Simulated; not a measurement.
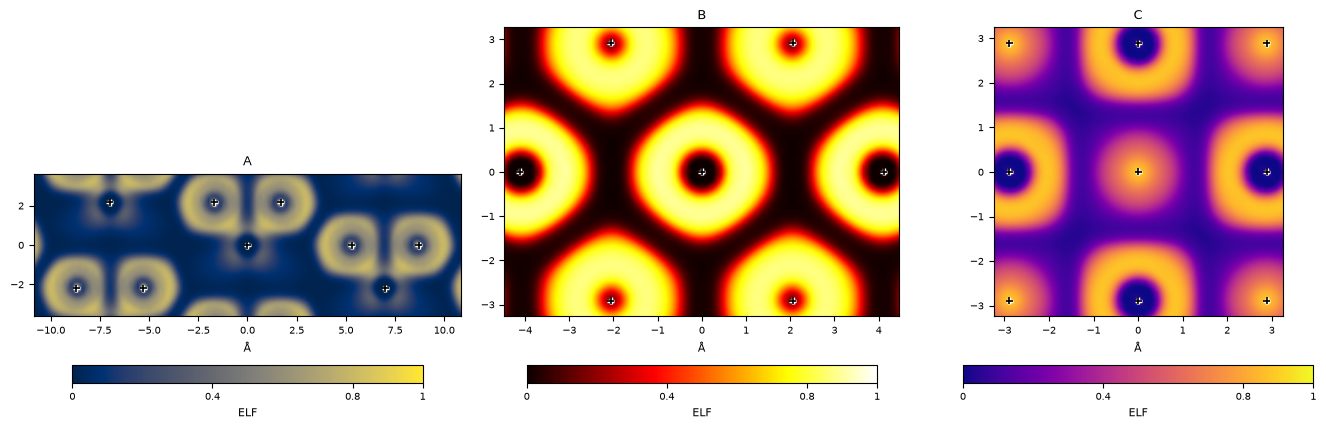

The ELF of 3 systems, each on a plane through atoms (crosses mark nuclei in the plane).

Level of theory: DFT, PBE, plane waves, PAW.

System 1: BeI2, the (110) plane of the conventional cell. Space group R3m; started from the 3R (MoS2) bulk prototype, which need not be the ambient phase.

```
Be I
1.0
     3.78475    0.00000    0.00000
    -1.89237    3.27769    0.00000
     0.00000    0.00000   21.00966
Be I
3 6
Direct
  0.00000 0.00000 0.00001
  0.66667 0.33333 0.33334
  0.33333 0.66667 0.66667
  0.33333 0.66667 0.08078
  0.00000 0.00000 0.41411
  0.66667 0.33333 0.74745
  0.00000 0.00000 0.25255
  0.66667 0.33333 0.58588
  0.33333 0.66667 0.91921
```

System 2: CsCl, the (011̄) plane of the conventional cell. Space group P4/mmm; started from the CsCl prototype, which need not be the ambient phase; changed on purpose from its base cell (biaxial xy strain -0.6%).

System 3: AgBr, the (001) plane of the conventional cell. Space group Fm-3m; started from the rocksalt prototype, which need not be the ambient phase.

```cif
data_structure
_symmetry_space_group_name_H-M 'P 1'
_symmetry_Int_Tables_number 1
_cell_length_a 5.7855
_cell_length_b 5.7855
_cell_length_c 5.7855
_cell_angle_alpha 90.000
_cell_angle_beta 90.000
_cell_angle_gamma 90.000
_cell_volume 193.65
loop_
_atom_site_label
_atom_site_type_symbol
_atom_site_fract_x
_atom_site_fract_y
_atom_site_fract_z
_atom_site_occupancy
Ag1 Ag 0.00000 0.00000 0.00000 1
Ag2 Ag 0.50000 0.50000 0.00000 1
Ag3 Ag 0.50000 0.00000 0.50000 1
Ag4 Ag 0.00000 0.50000 0.50000 1
Br1 Br 0.50000 0.00000 0.00000 1
Br2 Br 0.00000 0.50000 0.00000 1
Br3 Br 0.00000 0.00000 0.50000 1
Br4 Br 0.50000 0.50000 0.50000 1
```

Match each panel to its system.

Answer. Panel A is system 1, BeI2: the plane holds Be and I. Be–I (2.77 Å): the ELF peaks at about 0.80 between the atoms. Panel B is system 2, CsCl: the plane holds Cs and Cl. Cs–Cl (3.57 Å): the ELF is about 0.05 at the midpoint (a closed-shell, largely ionic contact). Panel C is system 3, AgBr: the plane holds Ag and Br. Ag–Br (2.89 Å): the ELF is about 0.20 at the midpoint.

Cost: 3 timed runs behind this (PBE single point; inputs of 2 to 3 atoms) took 5 to 8 s of wall time each, on 2 to 4 threads (processor not recorded). Launch command of the longest: `dft run input.yaml --threads 4 --pin off --max-ram 3686MiB --backend cpu --events-out ev --progress --plain --runs-dir out`. The program was a development build.
